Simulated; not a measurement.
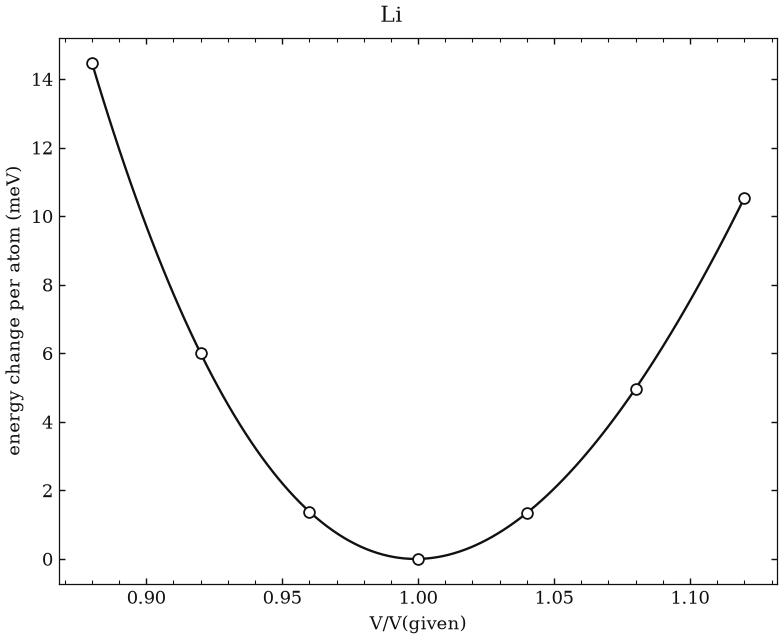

Plotted: energy change per atom against V/V(given) for Li, space group P6_3/mmc (No. 194).

Structure:
```
Li
1.0
     3.09891    0.00000    0.00000
    -1.54945    2.68373    0.00000
     0.00000    0.00000   10.09842
Li
4
Direct
  0.00000 0.00000 0.00000
  0.00000 0.00000 0.50000
  0.33333 0.66667 0.25000
  0.66667 0.33333 0.75000
```

Method: plane-wave DFT, scalar-relativistic PAW made under PBE with cores redone for the functional, no dispersion; the given relaxed cell is scaled uniformly, energy at zero smearing counts from the unscaled cell, pressure at the given Fermi-Dirac smearing is positive in compression. Level: r2SCAN, no spin polarisation.

- wave cutoff: 500 eV
- smearing width: 0.1 eV
- k mesh: 13×13×4

V(given) is 21.00 Å³/atom.

From this curve and the settings, what does the calculation give for the pressure at the same points?

The pressure falls from 2.05 GPa at V/V(given) 0.88 to −1.21 GPa at 1.12, and changes sign near 1.00.

| V/V(given) | pressure (GPa) |
| --- | --- |
| 0.88 | 2.05 |
| 0.92 | 1.25 |
| 0.96 | 0.57 |
| 1.00 | 0.01 |
| 1.04 | −0.47 |
| 1.08 | −0.87 |
| 1.12 | −1.21 |

Cost: 7 timed runs behind this (r2SCAN equation of state; inputs of 4 atoms) took 9.2 to 12 s of wall time each (median 11 s), on one thread of Intel Xeon Platinum 8259CL (Skylake/Cascade Lake). The hosts were shared, so the times are rough. The program was a development build.
